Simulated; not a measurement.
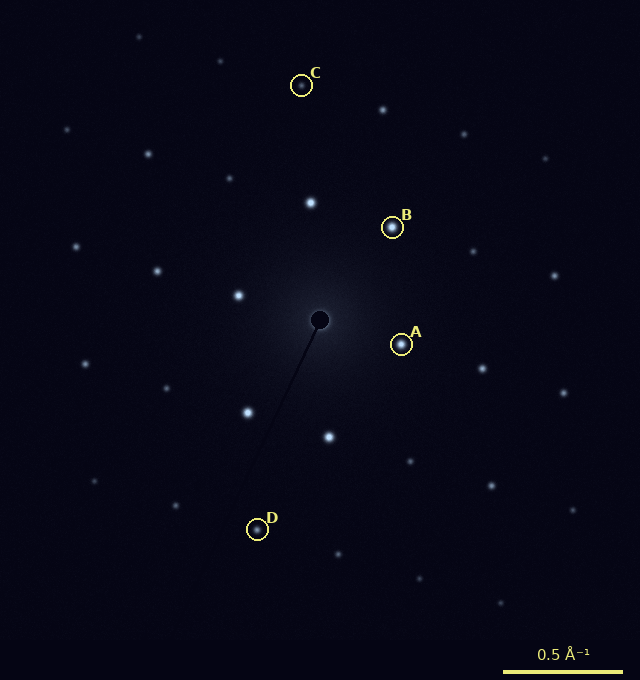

The pattern is a kinematic simulation for 200 kV electrons (no multiple scattering; isotropic B = 0.8 Å²). The zone axis points towards the electron source and the pattern is seen from the source side.

Al3Cu2, space group R32 (No. 155), a = 5.588 Å, c = 8.742 Å (hexagonal axes). Structure: the end point of a relaxation with DFT r2SCAN, scalar-relativistic, plane waves, PAW; the starting structure was generated, so it need not be a known form of this composition.

Spot A is indexed -2 1 0 and spot B -1 -1 3.

Question: Index the other marked spots.

Answer: C = −2A + 2B = 2 -4 6 (d = 1.008 Å). D = A − 2B = 0 3 -6 (d = 1.081 Å).

Question: Which zone axis is this?

Answer: The cross product of A and B is parallel to [121]; every spot obeys hu + kv + lw = 0.

Time and hardware: the r2SCAN cell relaxation behind this (5 atoms in its input) needed 4.9 min on one thread of Arm Neoverse V2, with a peak memory of 0.75 GiB. The host was shared, and the program was a development build.
